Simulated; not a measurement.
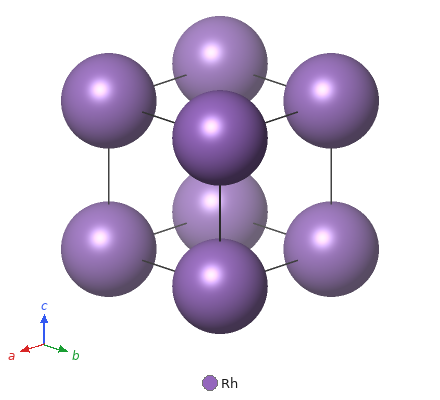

Rh (Pm-3m, No. 221): coordinates from a relaxation with the program, DFT, RPBE, plane waves (420 eV) with PAW, scalar-relativistic; the starting structure was generated, so it need not be a known form of this composition.

```
Rh
1.0
     2.55606    0.00000    0.00000
     0.00000    2.55606    0.00000
     0.00000    0.00000    2.55606
Rh
1
Direct
  0.00000 0.00000 0.00000
```

### What will a HAADF-like image along [221] show? Simulation: incoherent imaging, intensity Z^1.8 per atom, probe width 0.67 Å, thin sample. Shot noise was added.

The columns repeat on a centred rectangular net of 1.20 × 3.61 Å (plane group c2mm). All columns are alike (Rh). The shortest distance between visible columns is 1.20 Å in projection. Along the beam the structure repeats every 7.67 Å (by the cell; the image doesn't show it).

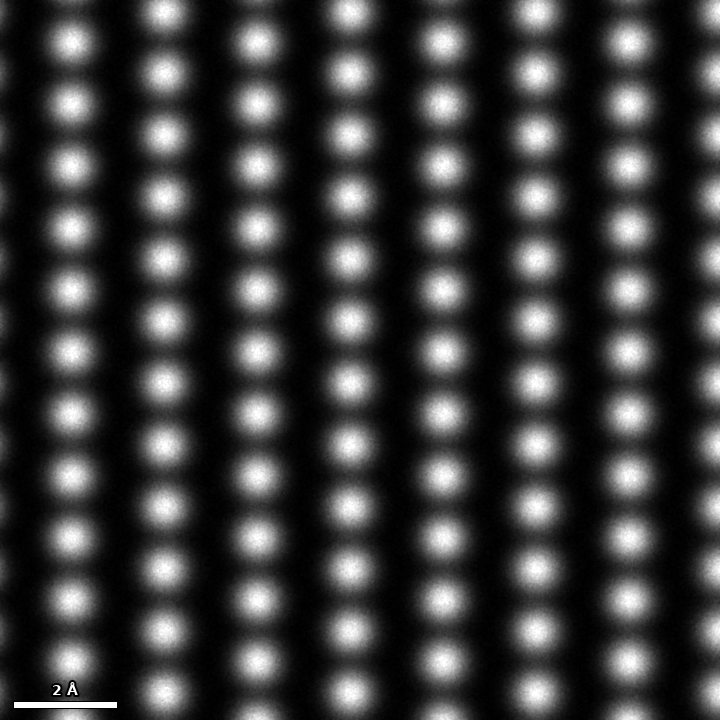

The simulated image.

Cost: the RPBE relaxation behind this took 4.2 s on 2 threads of Arm Neoverse V1. The host was shared, and the program was a development build.
